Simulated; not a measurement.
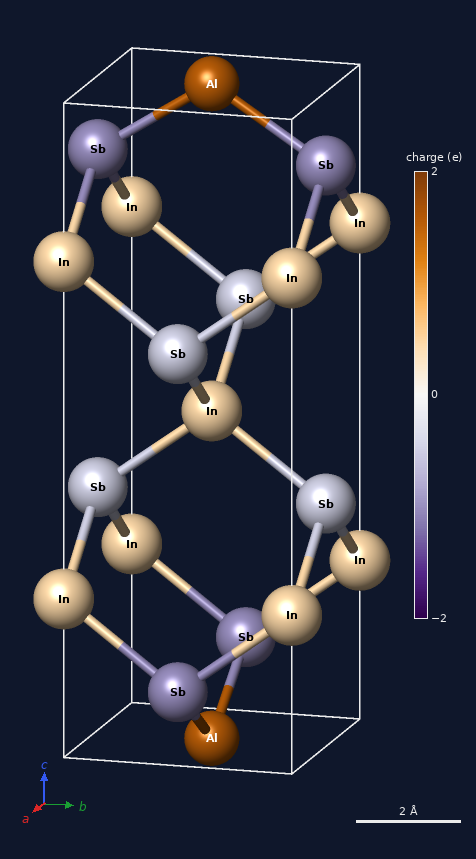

Structure drawing (ball-and-stick), viewed slightly off an axis. The wireframe shows the simulation cell. The atoms of this AlIn₃Sb₄ cell are coloured by their Bader charge.

Level of theory: DFT PBE, scalar-relativistic, plane waves, PAW. Settings were a cutoff energy of 420 eV, Brillouin-zone sampling on an 8×8×4 mesh, Gaussian smearing of 0.1 eV, no spin polarisation.

**Describe the charge distribution among the elements.**

Most positive: Al; most negative: Sb. Charges: about Al +1.6 e; In +0.5 e; Sb -1.0 to -0.5 e.

It goes back to a structure type filled with these elements by a generator (whether the compound takes this form wasn't checked). Earlier steps of the study, as a rule a relaxation of our own, may have changed the cell and positions, so they can lie some per cent off the listed ones. It was run through an electronic-structure code as a DFT input.

Run time: a run of the PBE single point behind this (8 atoms in its input) took 3.4 min on 4 threads of Arm Neoverse N1, with a peak memory of 1.8 GiB. The host was shared with other jobs. The program was a development build.
